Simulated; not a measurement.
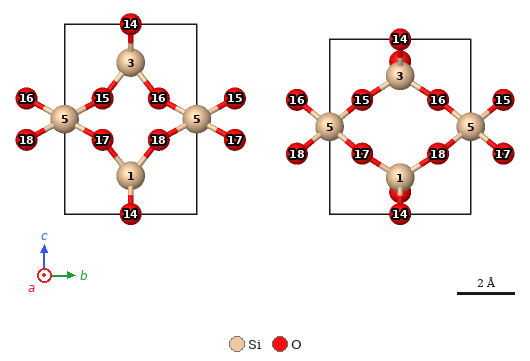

Two geometries of a crystal of SiO2 (a generated structure, set up in Pmma) (coarse preliminary run), drawn at one scale. One is the start of a relaxation, the other its converged end. The picture is a ball-and-stick view of the cell of the calculation, seen along the a axis.

All numbers below come from DFT PBE, scalar-relativistic, plane waves, PAW. Set-up: plane-wave cutoff 420 eV; k-point mesh 2 × 4 × 4; occupations gaussian; smearing width 0.1 eV; no spin polarisation; cell and atoms relaxed; force threshold 0.04 eV/Å; at most 70 steps.

> Which of the two is the end point?

The right one is the relaxed one. The energy falls by 15.861 eV per cell of the calculation in 11 accepted moves (15 points after the start). The largest force component goes from 7.4 to 0.02 eV/Å. Pressure: 15.63 GPa at the start and −0.02 GPa at the end. The line search rejected the trial steps at points 8, 10 of the run, counted from 0. The SCF was repeated twice at an unchanged geometry on a basis and grid sized afresh for the cell, which shifted the energy by 67.1 meV per cell of the calculation at most. The largest moves relative to the cell, 0.46 Å, are those of O atoms. By element the largest moves are O 0.46 Å, Si 0.10 Å. The drawn cell changes as follows: a 9.799 → 10.058 Å (+2.6 %), b 4.709 → 5.027 Å (+6.8 %), c 6.757 → 6.216 Å (−8.0 %); the volume changes by +0.8 %. Among the contacts that change: O–O 1.846 → 2.382 Å, O–Si 1.598 → 1.630 Å, O–Si 1.650 → 1.619 Å, O–Si 1.639 → 1.665 Å. Bond angles that change, for instance: O–Si–O 74.6° → 113.1°, Si–O–Si 179.3° → 143.3°, O–Si–O 111.5° → 88.7°. The space group stays Pmma (No. 51).

Cost: the PBE cell relaxation behind this (18 atoms in its input) needed 9 min (wall time) on one thread of Arm Neoverse V1, with a peak memory of 0.66 GiB. Command: `dft run input.yaml --threads 1 --pin off --max-ram 2560MiB --backend cpu --events-out ev --progress --plain --runs-dir out`. The host was shared, and the program was a development build.
